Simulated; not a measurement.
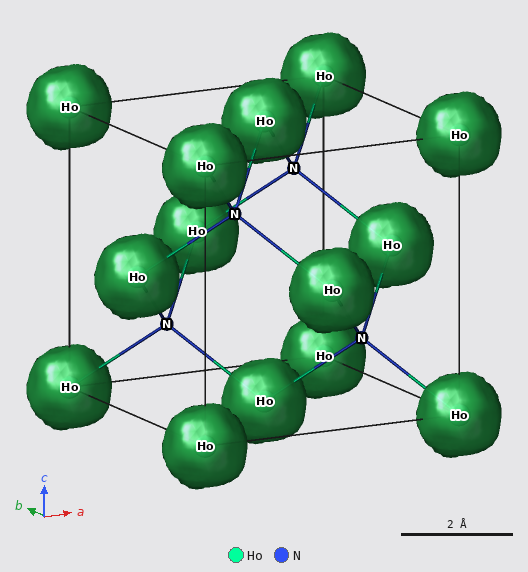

HoN. Isosurface of the magnetisation density (up minus down) at +0.3 e/Å³ (green), seen at an oblique angle. Sticks mark near contacts.

Space group F-43m; started from the zincblende prototype, which need not be the ambient phase; the SCF solution may not be the lowest one; no Hubbard U on the f states and no spin–orbit coupling; spin-polarised.

These are results of DFT PBE, scalar-relativistic, plane waves, PAW, not measurements.

```
Ho N
1.0
     5.23082    0.00000    0.00000
     0.00000    0.00000   -5.23082
     0.00000    5.23082    0.00000
Ho N
4 4
Direct
  0.50000 0.50000 0.00000
  0.00000 0.50000 0.50000
  0.00000 0.00000 0.00000
  0.50000 0.00000 0.50000
  0.25000 0.75000 0.25000
  0.75000 0.75000 0.75000
  0.75000 0.25000 0.25000
  0.25000 0.25000 0.75000
```

Describe the spin distribution.

The largest spin moments sit on Ho: +3.9 μB (×4) in one cell of 8 atoms, with smaller moments on other sites: N (up to +0.07 μB): parallel main moments, as the calculation's own cell holds one site of this kind. The cell of the calculation (2 atoms) carries 4.0 μB of net spin moment.

The run behind this (2 atoms in its input, 2 SCF iterations) took 30 s (wall time) on 2 threads of Arm Neoverse V1, with a peak memory of 0.65 GiB. Launch command: `dft run input.yaml --threads 2 --pin off --max-ram 2662MiB --backend cpu --events-out ev --progress --plain --runs-dir out`. The host was shared, and the program was a development build.
